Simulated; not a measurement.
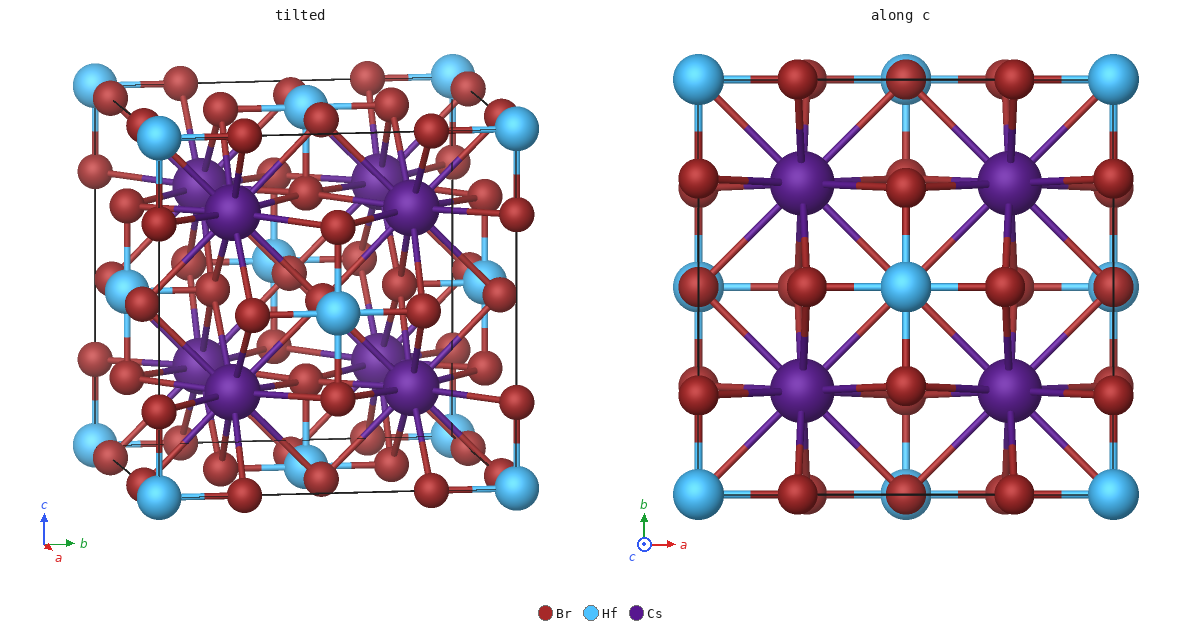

A ball-and-stick rendering, viewed slightly off an axis and along the c axis. The frame is the conventional unit cell; atoms at its boundary are shown with their periodic copies. Cell: a = 10.97 Å, b = 10.97 Å, c = 10.97 Å, α = 90.00°, β = 90.00°, γ = 90.00°.

Starting structure: a generated cell, made by putting these elements into a known structure type (the compound may or may not exist in this form). The geometry was optimised with the program, DFT, PAW plane waves, r2SCAN.

Summary of the structure:

The stoichiometry is Cs₂HfBr₆. The atoms follow space group Fm-3m (No. 225); the Bravais lattice is face-centred cubic. Counting shared atoms by their share gives 8 Cs, 4 Hf, 24 Br, or 36 atoms. Br bonds to four Cs and one Hf in a distorted square pyramidal arrangement (about 3.9 Å to Cs, 2.6 Å to Hf). Hf is linked to six Br in an octahedral arrangement at about 2.6 Å. Cs bonds to twelve Br in a cuboctahedral arrangement at about 3.9 Å. With all bonds counted the structure is a three-dimensional framework. Leaving out the bonds to Cs, what remains is separate HfBr6 groups.

Theory: DFT, PAW plane waves, r2SCAN. Numerical settings: a plane-wave cutoff of 500 eV, k-points about 0.25 Å⁻¹ apart, Fermi-Dirac smearing of 0.1 eV, no spin polarisation.

Predict the gap.

An insulator at this level, with a gap of 3.68 eV on the k-mesh.

How charged are the atoms, by the Bader scheme?

Cs +0.87 e; Hf +2.33 e; Br -0.68 e.

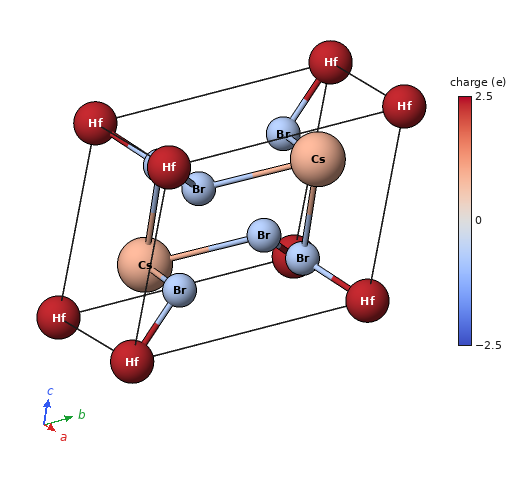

The atoms coloured by those charges. The run's cell of 9 atoms is drawn, so axes and origin can differ from the first picture.

Does the calculation find this structure at rest?

Yes. All forces vanish to within 0.01 eV/Å. The pressure is 0.0 GPa, close to zero.

Cost: the run behind this (9 atoms in its input) took 3 min on 2 threads of Intel Xeon Platinum 8175M (Skylake/Cascade Lake), with a peak memory of 1.7 GiB. Launch command: `dft run input.yaml --threads 2 --pin off --max-ram 3584MiB --backend cpu --events-out ev --progress --plain --runs-dir out`. The host was shared with other jobs. The program was a development build.
